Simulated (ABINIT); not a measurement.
# TePd: what the fields show

```
CELL_PARAMETERS angstrom
6.62120 0.00000 0.00000
0.00000 0.00000 -6.62120
0.00000 6.62120 0.00000
ATOMIC_POSITIONS crystal
Pd 0.50000 0.50000 0.00000
Pd 0.00000 0.50000 0.50000
Pd 0.00000 0.00000 0.00000
Pd 0.50000 0.00000 0.50000
Te 0.25000 0.75000 0.25000
Te 0.75000 0.75000 0.75000
Te 0.75000 0.25000 0.25000
Te 0.25000 0.25000 0.75000
```

Space group F-43m; a generated structure, not necessarily the stable one; built by placing these elements on a known structure type; computed pressure about −10 GPa in this cell.

Level of theory: ABINIT 10.8.3, Kohn-Sham DFT of a periodic cell, PBE, PseudoDojo NC SR PBE v0.4.1 standard.

Core electrons are replaced by pseudopotentials, and the valence fields are smoothed inside the atomic spheres.

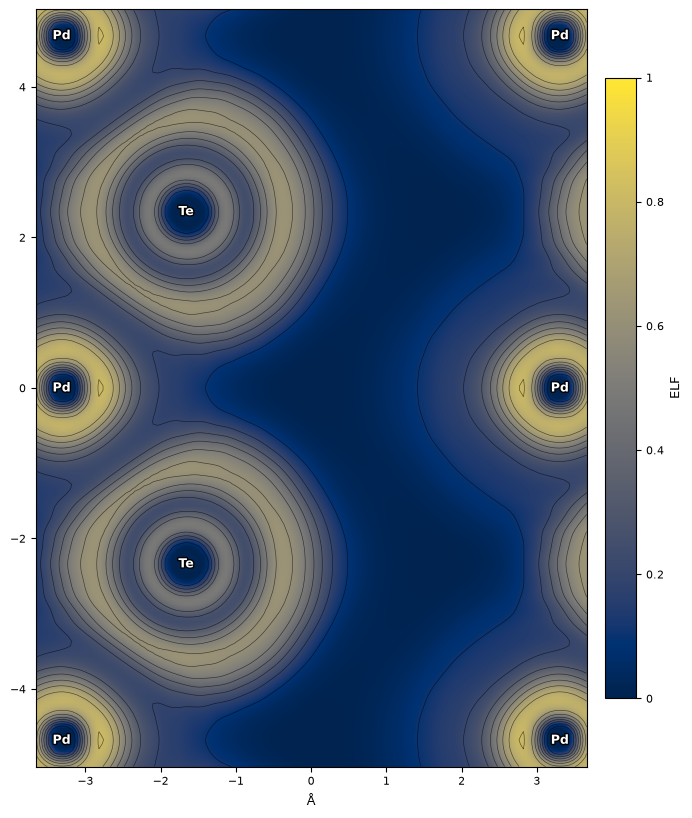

Figure 1. Electron localisation function on the (101) plane of the conventional cell.

### Describe what can be read from this map.

Atoms in the plane: Pd and Te. Te–Pd (2.87 Å): the ELF is about 0.40 at the midpoint and 0.20 at its lowest between the atoms. The features right at Pd lie inside the core regions, where the map follows smoothed inner orbitals and isn't to be read closely.

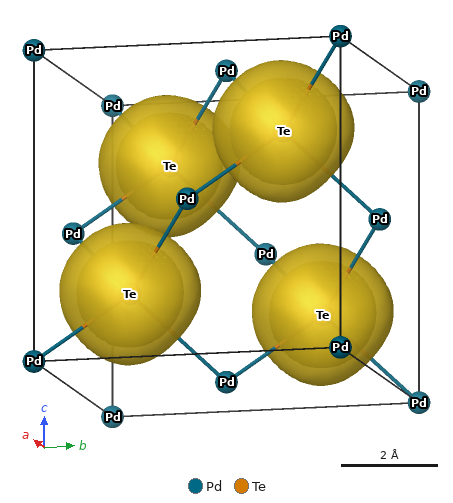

Figure 2. Isosurface of the electron localisation function at 0.55 (yellow), seen at an oblique angle. Core shells and regions of very low density are left out. Sticks mark near contacts.

### Identify the bonds, lone pairs and shells in this picture.

The surface consists of four regions wrapped around Te (the valence shell of each), counted in one cell of 8 atoms. Any copies at cell faces, edges or corners count once.

The PBE single point behind this (2 atoms in its input) took 15 s of wall time on 4 MPI ranks of Arm Neoverse V2. Launch command: `mpirun --bind-to none -np 4 abinit run.abi > log 2>&1`. The host was shared, so the time is rough.
